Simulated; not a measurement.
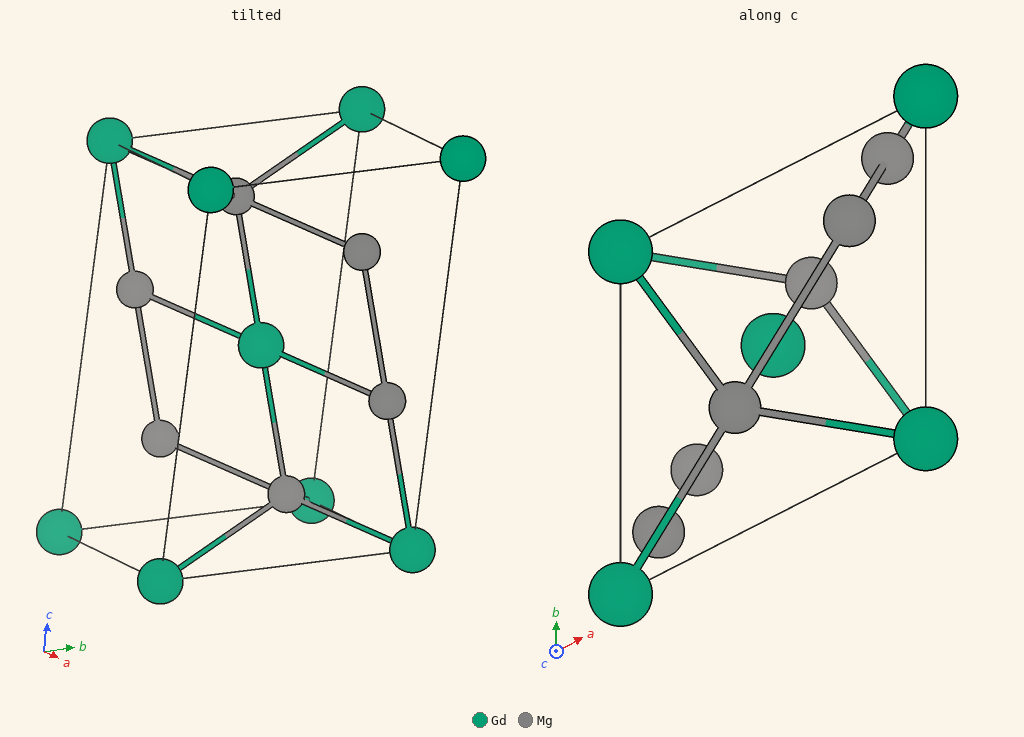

An orthographic ball-and-stick view of the structure, slightly off an axis and along the c axis. The lines enclose the unit cell; boundary atoms appear with their images.

GdMg$_{3}$, a = 5.206 Å, b = 5.206 Å, c = 8.995 Å, α = 73.18°, β = 73.18°, γ = 60.00°. Strictly the space group is R-3m (No. 166, within 0.01 Å). It is a distorted form of a face-centred cubic structure, space group Fm-3m (No. 225) within 0.25 Å: D0₃ (BiF₃ or Fe₃Al type). Starting structure: a structure type known for this compound. Earlier steps of the study may have refined or changed the cell and positions. An electronic-structure calculation with the program was run on it.

This one geometry was computed with an electronic-structure code (DFT, plane waves, PAW) at four levels of theory: LDA, PBEsol, r2SCAN and PBE.

**Which level gives the highest pressure at this volume, and what does that say about its equilibrium volume?**

Highest: r2SCAN (-0.4 GPa) and PBE (0.0 GPa), which points to the largest equilibrium volume. Lowest, with the smallest volume: LDA (-2.9 GPa). Levels within 0.5 GPa of each other can't be told apart.

**How does the band gap change with the level of theory?**

All levels give a metal.

**Collect the results in a table.**

| level | cutoff (eV) | k-mesh of the run's cell | gap (eV) | pressure (GPa) | absolute moment (μB/atom) |
| --- | --- | --- | --- | --- | --- |
| LDA | 420 | 8×8×4 | metal | -2.9 | 1.86 |
| PBEsol | 420 | 8×8×4 | metal | -1.2 | 1.90 |
| r2SCAN | 500 | 8×8×4 | metal | -0.4 | 2.11 |
| PBE | 420 | 8×8×4 | metal | 0.0 | 1.91 |

Gaps are taken on the k-mesh, the band path or extra points of each run.

Timing: 4 timed runs behind this (inputs of 8 atoms) took 28 s to 3.1 min of wall time each, on 2 threads of Arm Neoverse V2. Among them: PBEsol single point, 28 s; LDA single point, 31 s; r2SCAN single point, 1.7 min. Launch command: `dft run input.yaml --threads 2 --pin off --max-ram 2662MiB --backend cpu --events-out ev --progress --plain --runs-dir out`. The times give a sense of scale, and aren't a controlled comparison. The hosts were shared, and the program was a development build.
